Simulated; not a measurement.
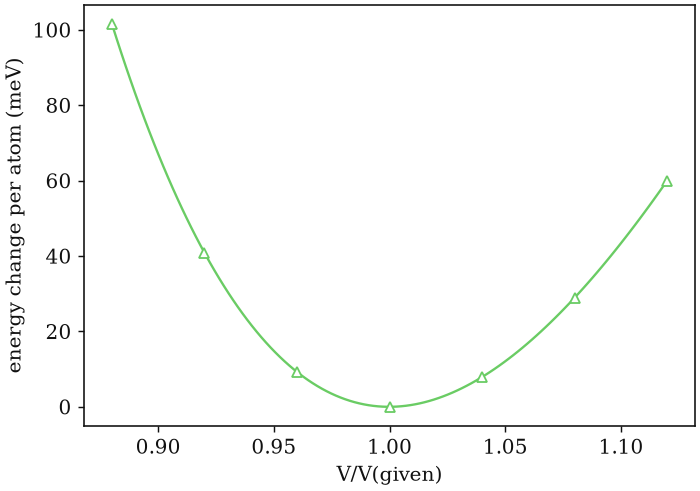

The figure shows the energy change per atom against V/V(given).

Computed with an electronic-structure code: plane-wave DFT, scalar-relativistic PAW made under PBE with cores redone for the functional, no dispersion; the given relaxed cell is scaled uniformly, energy at zero smearing counts from the unscaled cell, pressure at the given Fermi-Dirac smearing is positive in compression. Level: PBEsol, no spin polarisation.

Question: For which of these solids was it computed?
A. Rb, Pm-3m (No. 221), 94.1 Å³/atom
B. Ag, Pm-3m (No. 221), 19.4 Å³/atom
C. Sc, Fd-3m (No. 227), 31.3 Å³/atom

Answer: B, Ag: energy change per atom from 0 meV to 102 meV, V0 19.36 Å³/atom, B0 88.3 GPa. The others give: Sc, energy change per atom from −0.33 meV to 22.35 meV, V0 30.49 Å³/atom, B0 14.5 GPa; Rb, energy change per atom from 0.00 meV to 9.93 meV, V0 93.07 Å³/atom, B0 2.34 GPa.

Run times: 21 timed runs behind this (PBEsol equation of state) took 0.73 to 2 s of wall time each (median 0.97 s), on 2 threads of Arm Neoverse V1 or Arm Neoverse V2 (where recorded). Some hosts were shared, and the program was a development build.
